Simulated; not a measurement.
## Band-structure calculation, with input and output: HfS2

System: HfS2 (3 atoms in the cell).
Method: DFT PBE, scalar-relativistic, plane waves, PAW, no spin polarisation.

The structure was made by a generator, so it may or may not be a known phase. Figures and captions count atoms from 1; the log counts them from 0 in places.

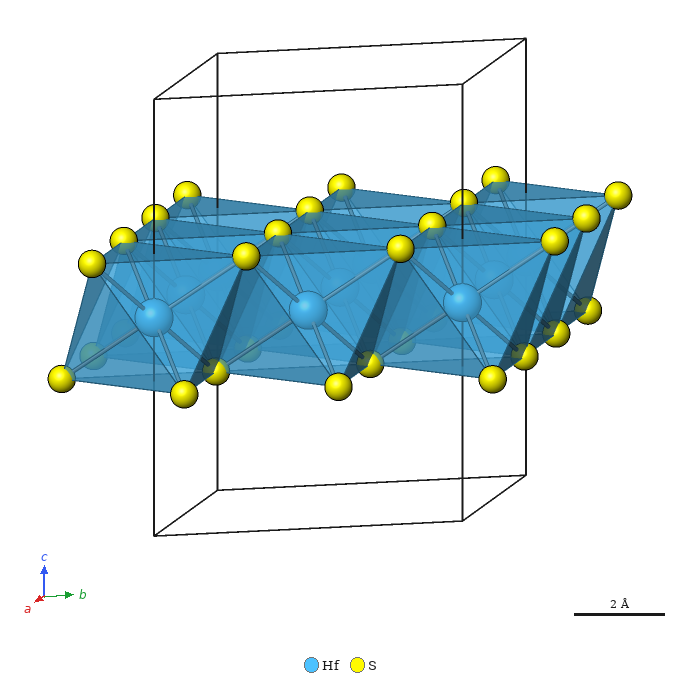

**Figure 1.** The structure (polyhedral view of the 2 × 2 repeat of the cell, with the vacuum cut short, seen slightly off an axis; polyhedra are completed across the faces of the cell).

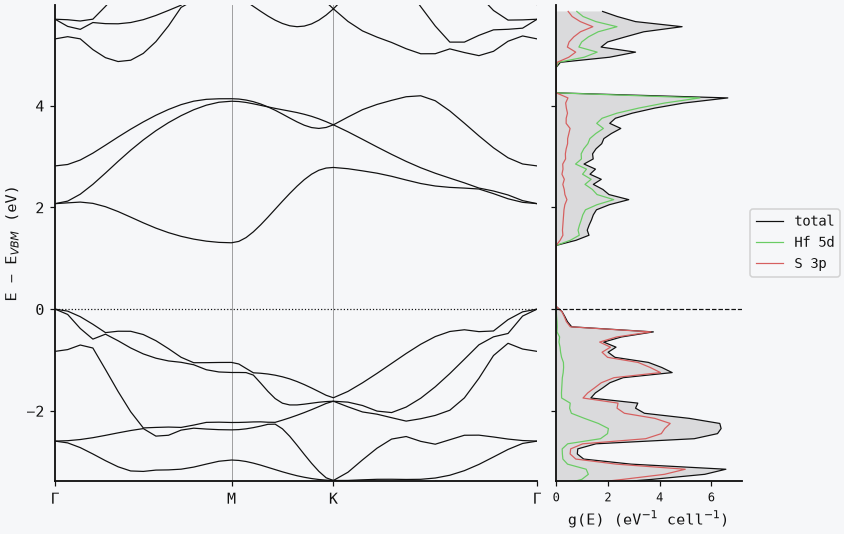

**Figure 2.** Band structure along Γ–M–K–Γ and density of states (projected on Löwdin-orthogonalised atomic shells), with energies from the valence-band top. There is a gap of 1.30 eV on this path, indirect, from Γ to M.

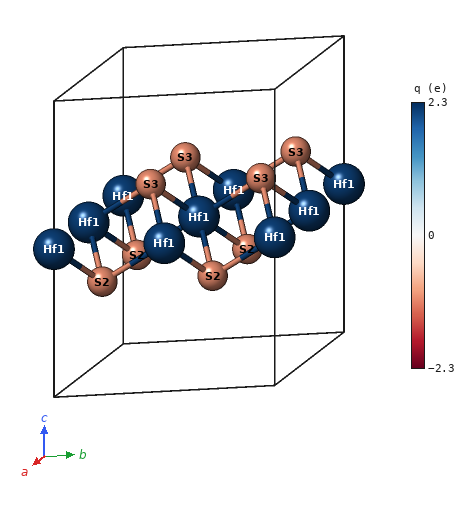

**Figure 3.** Bader charges, as the colour of each atom (ball-and-stick view of the 2 × 2 repeat of the cell, with the vacuum cut short, seen slightly off an axis; atoms are numbered from 1 in the order of the input). By element: Hf +2.15 and S −1.07 e.

These pictures come from the run below.

**The input**
```yaml
crystal:
  lattice:
    - [3.6513042464, 0.0, 0.0]
    - [-1.8256521232, 3.1621222344, 0.0]
    - [0.0, 0.0, 30.4048264]
  atoms:
    - { symbol: Hf, position: [0.0, 0.0, 0.2960056368] }
    - { symbol: S, position: [0.6666666667, 0.3333333333, 0.2484010034] }
    - { symbol: S, position: [0.3333333333, 0.6666666667, 0.3436102702] }
  periodic: [true, true, false]
basis:
  ecutwfc: 420
kpoints:
  mp_grid: { grid: [12, 12, 1] }
  band_path:
    path:
      - [0.0, 0.0, 0.0]
      - [0.5, 0.0, 0.0]
      - [0.33333333, 0.33333333, 0.0]
      - [0.0, 0.0, 0.0]
    npoints: 14
hamiltonian:
  xc: pbe
scf:
  occupations: { method: gaussian, width: 0.02 }
  n_extra_bands: 7
output:
  forces: true
  stress: true
  eigenvalues: true
  populations: true
  dos: { projected: true, de: 0.02, nscf_kmesh: { grid: [18, 18, 1] } }
  bader: true
```

Run as:
```bash
dft run input.yaml --threads 1 --pin off --max-ram 2048MiB --backend cpu --events-out ev --progress --plain --runs-dir out
```

**The program's output**
```
scf.n_extra_bands = 7 over 19 filled bands (N_el = 38.0): the run solves 26 bands
Engine: dft, aarch64-unknown-linux-gnu
Pseudopotentials: kind: paw
Pseudopotential: Hf, paw, valence charge 26, recommended cutoff 420 eV (normal), Hf.paw
Pseudopotential: S, paw, valence charge 6, recommended cutoff 420 eV (normal), S.paw
Functional definition: PBE
  parameter kappa = 0.804
  parameter beta = 0.06672455060314922
  exchange = pbe_x(kappa = kappa, mu = beta*pi^2/3)
  correlation = pbe_c(beta = beta)
Crystal: 3 atoms, lattice volume = 351.050 Å³
Basis set: ecut = 420 eV, 6761 PW (Γ), exchange–correlation on 50×50×432 points (8 copies of the dense FFT grid, shifted against one another)
Bands: 26, of which v1, the nominal top of the filled ones, is band 19 counted from 1 (18 counted from 0)
Symmetry: 12 space group operations
Space group: P-3m1 (ITA 164), of the structure as read, at distance tolerance 7.1e-5 Å
k-points: 19 of 144
Non-local potential: Hf, projectors of the file, l = 0: 3, l = 1: 2, l = 2: 2, l = 3: 3
Non-local potential: S, projectors of the file, l = 0: 2, l = 1: 2, l = 2: 2
PAW form: soft (Blöchl's): semilocal exchange-correlation on the pseudo side does not see the compensation charge
PAW one-centre angular grid: Hf, 590 points (default); XC on 64 Gauss nodes
PAW one-centre angular grid: S, 110 points (default); XC on 64 Gauss nodes
Initial density: superposition of atomic densities (neutral atoms: chi_scale 0, normalization atom), corrected by the library's trained network
Initial wavefunctions: pseudopotential atomic-orbital guess
Functional: x = pbe(κ = 0.804, μ = 0.2195149727645171), c = pbe(β = 0.06672455060314922)
SCF iter   1: F=—  HF=-17530.204718 eV  |F-HF|=—  |Δ(HF+E_count)|=         —  Δρ=7.35e-4  dr2=2.19e-3  ethr=1.77e-3  ⟨swp⟩=13.3  Hψ=3749  notcnv=0  defer=1
preconditioner: auto → Resta (q_TF=auto, 1.883 Å⁻¹)  ε∞=1.7  [insulator: Δε(μ)=1.286 eV  Ē_g=13.020 eV  σ=0.020 eV  W_gap=1.00  n_scr=18 (ndim 8)  ℏωp=10.9 eV  f_vac=0.788  D(μ)=0.00/eV (n_scr^D=0)  ε∞_Penn≈1.7  vacuum switching on, ρ_ref=1.2e-2 e/Å³]
SCF iter   2: F=—  HF=-17530.204857 eV  |F-HF|=—  |Δ(HF+E_count)|=   1.39e-4  Δρ=3.53e-4  dr2=2.85e-4  ethr=5.75e-6  ⟨swp⟩=4.1  Hψ=1666  notcnv=0  defer=42
SCF iter   3: F=—  HF=-17530.205417 eV  |F-HF|=—  |Δ(HF+E_count)|=   5.59e-4  Δρ=1.14e-4  dr2=7.28e-5  ethr=7.50e-7  ⟨swp⟩=3.0  Hψ=990  notcnv=0  defer=42
SCF iter   4: F=—  HF=-17530.205625 eV  |F-HF|=—  |Δ(HF+E_count)|=   2.09e-4  Δρ=4.49e-5  dr2=1.15e-5  ethr=1.92e-7  ⟨swp⟩=3.6  Hψ=1066  notcnv=0  defer=42
SCF iter   5: F=—  HF=-17530.205641 eV  |F-HF|=—  |Δ(HF+E_count)|=   1.54e-5  Δρ=1.48e-5  dr2=8.14e-7  ethr=3.01e-8  ⟨swp⟩=3.5  Hψ=990  notcnv=0  defer=42
SCF iter   6: F=—  HF=-17530.205640 eV  |F-HF|=—  |Δ(HF+E_count)|=   1.71e-7  Δρ=6.45e-6  dr2=1.13e-7  ethr=2.14e-9  ⟨swp⟩=2.8  Hψ=986  notcnv=0  defer=42
SCF iter   7: F=-17530.205641 eV  HF=-17530.205641 eV  |F-HF|=2.85e-8  |Δ(HF+E_count)|=   1.95e-7  Δρ=1.55e-6  dr2=6.23e-9  ethr=2.63e-10  ⟨swp⟩=18.9  Hψ=3235  notcnv=0
SCF 1 converged in 7 iterations: F = -17530.205641 eV  dr2 = 6.23e-9
  greatest PAW one-centre occupation: 0.999 electrons in one spin orbital (limit 2), on the Hf atom at site 0 (counted from 0), in its partial waves of l = 0
NSCF: frozen V_eff on 43 k-points
NSCF: frozen V_eff on 37 k-points
SCF converged after 7 iterations
Free energy (F): -17530.205641 eV
Harris-Foulkes:  -17530.205641 eV  (|F-HF|=2.85e-8)
Internal energy: -17530.205641 eV  (E = F + TS)
E sigma→0 (E₀):  -17530.205641 eV
Fermi energy:    -5.752600 eV
--- Per-component energies (eV) ---
  E_band       = -791.478590
  E_kinetic    = 632.981128
  E_local      = -79995.288802  (includes V_loc(G=0)·N_el)
  E_nonlocal   = -1187.014122
  E_hartree    = 39391.123311
  E_xc         = -493.542777
  E_vxc        = -440.014435  (∫ρ·V_xc dr)
  E_paw        = -8127.188637  (= ΣΔE_a)
  E_vpaw       = 1415.613290  (= ΣTr[D̂ρ^β])
  E_aug_tail   = 0.000002  (compensation charges beyond the density's cutoff)
  E_ewald      = 32248.724256
  E_smearing   = -0.000000  (= −TS)
  E_closure    = -0.000000  (closes the sum)
  Σ components = -17530.205641   (vs F -17530.205641, Δ=0.00e0)
--- Forces (eV/Å), atoms counted from 1 ---
  atom   1  Hf     0.00000000     0.00000000     0.00000000
  atom   2  S      0.00000000     0.00000000     0.00945233
  atom   3  S      0.00000000    -0.00000000    -0.00945233
  max |Σ_I F_I| component: 1.85e-17 eV/Å
--- 2D stress c σ (N/m, compression-positive) ---
       -0.016690      -0.000000      -0.000000
        0.000000      -0.016690       0.000000
        0.000000       0.000000       0.000000
  P = ½ c Tr σ = -0.0167 N/m
--- Band table (eV; the first three rows and the last of 19) ---
  k-point 0: bands = ["-68.3534", "-37.0255", "-36.9185", "-36.9185", "-19.1747", "-18.4716", "-18.3154", "-18.2939", "-18.2939", "-18.2879", "-18.2879", "-18.2748", "-17.6186", "-10.3971", "-8.9995", "-8.9995", "-7.2355", "-6.4045", "-6.4045", "-4.3314", "-4.3314", "-3.5899", "-1.0925 (-1.0926°)", "-0.7059", "-0.7059", "-0.4178"]
  k-point 1: bands = ["-68.3530", "-37.0231", "-36.9308", "-36.9213", "-19.1010", "-18.4648", "-18.3147", "-18.2931", "-18.2903", "-18.2881", "-18.2876", "-18.2763", "-17.6303", "-10.3103", "-9.1673", "-8.9576", "-7.0756", "-6.9025", "-6.5997", "-4.3039", "-4.0856", "-3.4326", "-1.1652 (-1.1652°)", "-0.8461 (-0.8462°)", "-0.7505", "-0.2442"]
  k-point 2: bands = ["-68.3519", "-37.0167", "-36.9642", "-36.9288", "-18.8997", "-18.4452", "-18.3129", "-18.2913", "-18.2908", "-18.2885", "-18.2801", "-18.2692", "-17.6628", "-10.0792", "-9.4670", "-8.8544", "-7.8812", "-6.9743", "-6.8530", "-4.4523", "-3.5770", "-3.0747", "-1.5227 (-1.5227°)", "-0.7974 (-0.7974°)", "-0.2701", "0.1521"]
  k-point 18: bands = ["-68.3468", "-37.0433", "-37.0433", "-36.9858", "-18.3681", "-18.3681", "-18.3046", "-18.2992", "-18.2955", "-18.2955", "-18.2784", "-17.6663", "-17.6663", "-10.0888", "-9.7735", "-9.7735", "-8.2157", "-8.2157", "-8.1472", "-3.6192", "-2.7812", "-2.7812", "-0.5018", "-0.5018", "1.5040", "2.6936"]
  ° read free of the cell's end (the report's vacuum.weakly_bound_levels)
--- Löwdin populations: 3 sites ---
  site symbol       q [e]
     0     Hf     25.2108
     1      S      6.3204
     2      S      6.3204
  spilling = 0.003903 (of n_electrons = 38.000000)
--- Bader charges: 3 sites ---
  site symbol  charge [e]  shift [e]
     0     Hf      2.1484     0.0008
     1      S     -1.0742     0.0004
     2      S     -1.0742     0.0004
  estimated error of the sums over rays = 7.7e-4 e
```

**File bader_charges.tsv**
```
# site	symbol	x_ang	y_ang	z_ang	partial_charge_e	electrons	volume_ang3	relative_density_drop	shared_charge_e	partial_wave_shift_e
# quadrature_error_electrons = 7.7e-4
0	Hf	0.0000	0.0000	9.0000	2.14844	69.85156	12.57	-	2.14844	0.00076
1	S	1.8257	1.0540	7.5526	-1.07421	17.07421	30.14	-	-1.07421	0.00038
2	S	0.0000	2.1081	10.4474	-1.07420	17.07420	30.14	-	-1.07420	0.00038
```

**File populations.tsv**
```
# site	symbol	l	j	q
# orbitals = lowdin
# n_electrons = 38.000000
# spilling = 0.003903
0	Hf	0_5S	-	1.978114
0	Hf	0_6S	-	0.582924
0	Hf	1_5P	-	5.996272
0	Hf	2_5D	-	2.655563
0	Hf	3_4F	-	13.997936
1	S	0_3S	-	1.739324
1	S	1_3P	-	4.581114
2	S	0_3S	-	1.739324
2	S	1_3P	-	4.581114
```

**Summary**

| quantity | value |
| --- | --- |
| outcome | converged |
| electrons treated | 38 |
| free energy | −17530.2056 eV |
| Fermi energy | −5.753 eV |
| gap on the k-point mesh | 1.30 eV |
| gap on the band path | 1.30 eV |
| largest force (length of the vector) | 0.009 eV/Å |
| hardware | 1 thread of Arm Neoverse N1, 54 GiB of memory available, shared host |
| wall time | 1.9 min |
| peak memory | 0.62 GiB |

**Notes**

Spin–orbit coupling is left out, which matters for Hf.
